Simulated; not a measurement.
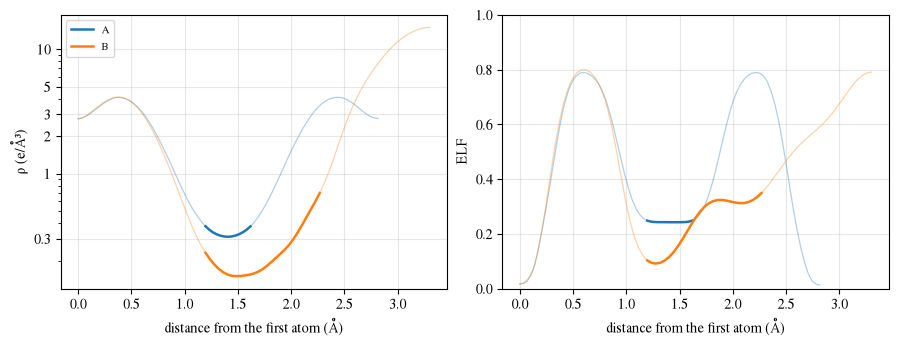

*Zr$_{2}$Au. Valence pseudo-density and electron localisation function along straight lines between neighbouring atoms. Thin, pale parts lie inside the atomic spheres.*

Space group Fd-3m; started from the cubic Laves (C15)_227 prototype, which need not be the ambient phase.

Theory: DFT PBE, scalar-relativistic, plane waves, PAW.

In a PAW calculation such maps are meaningful between the atoms, not at the nuclei.

Input file:

```
crystal:
  lattice:
    - [0.0, 3.9555456383, 3.9555456383]
    - [3.9555456383, 0.0, 3.9555456383]
    - [3.9555456383, 3.9555456383, 0.0]
  atoms:
    - { symbol: Zr, position: [0.625, 0.625, 0.625] }
    - { symbol: Zr, position: [0.125, 0.625, 0.625] }
    - { symbol: Zr, position: [0.625, 0.625, 0.125] }
    - { symbol: Zr, position: [0.625, 0.125, 0.625] }
    - { symbol: Au, position: [0.0, 0.0, 0.0] }
    - { symbol: Au, position: [0.25, 0.25, 0.25] }
basis:
  ecutwfc: 420
kpoints:
  mp_grid: { grid: [8, 8, 8] }
hamiltonian:
  xc: pbe
scf:
  occupations: { method: gaussian, width: 0.1 }
output:
  forces: true
  stress: true
  eigenvalues: true
  write_density: true
  write_potential: true
  elf: true
  volumetric_format: npy
relax:
  adjacent_minimum: "off"
  f_tol: 0.01
  max_steps: 80
  cell: { stress_tol: 0.05 }
```

Run with:

```sh
dft run input.yaml --threads 1 --pin off --max-ram 2560MiB --backend cpu --events-out ev --progress --plain --runs-dir out
```

Below, planes, directions and counts refer to the conventional cell (a = 7.96 Å, b = 7.96 Å, c = 7.96 Å, α = 90.00°, β = 90.00°, γ = 90.00°).

The fields are those of the run's last geometry, not of the input's.

### Which curve belongs to which contact (Zr–Au and Zr–Zr)? The first atom named is at distance zero.

Curve A: Zr–Zr (2.81 Å): ρ is about 0.31 e/Å³ halfway; the ELF is about 0.25 at the midpoint (no shared electron pair shows on this line). Curve B: Zr–Au (3.30 Å): ρ is about 0.16 e/Å³ halfway; the ELF is about 0.25 at the midpoint (no shared electron pair shows on this line).

The PBE cell relaxation behind this (6 atoms in its input) needed 31 s of wall time on one thread of Intel Xeon Platinum 8488C (Sapphire Rapids), with a peak memory of 0.56 GiB. The host was shared, so the time is rough. The program was a development build.
